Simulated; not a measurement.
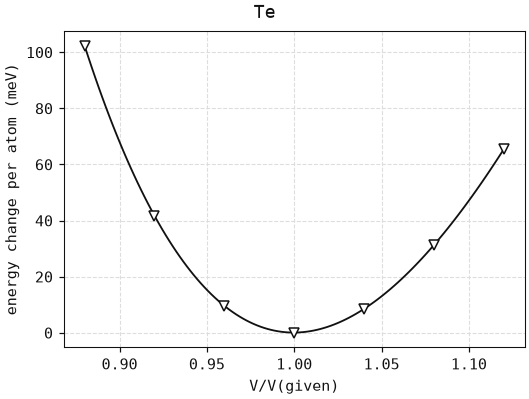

The plot gives the computed energy change per atom against V/V(given) for Te, space group Im-3m (No. 229).

Structure:
```
CELL_PARAMETERS angstrom
-1.89033 1.89033 1.89033
1.89033 -1.89033 1.89033
1.89033 1.89033 -1.89033
ATOMIC_POSITIONS crystal
Te 0.00000 0.00000 0.00000
```

Method: plane-wave DFT, scalar-relativistic PAW made under PBE with cores redone for the functional, no dispersion; the given relaxed cell is scaled uniformly, energy at zero smearing counts from the unscaled cell, pressure at the given Fermi-Dirac smearing is positive in compression. Level: PBEsol, no spin polarisation.

- wave cutoff: 420 eV
- smearing width: 0.1 eV
- k mesh: 13×13×13

V(given) is 27.02 Å³/atom.

From this curve and the settings, what does the calculation give for the pressure at the same points?

The pressure falls from 11.45 GPa at V/V(given) 0.88 to −5.67 GPa at 1.12, and changes sign near 1.00.

```csv
V/V(given),pressure (GPa)
0.88,11.45
0.92,6.75
0.96,3.01
1.00,0.03
1.04,-2.34
1.08,-4.20
1.12,-5.67
```

Time and hardware: 7 timed runs behind this (PBEsol equation of state) took 0.78 to 1.1 s of wall time each (median 0.83 s), on 2 threads (processor not recorded). The program was a development build.
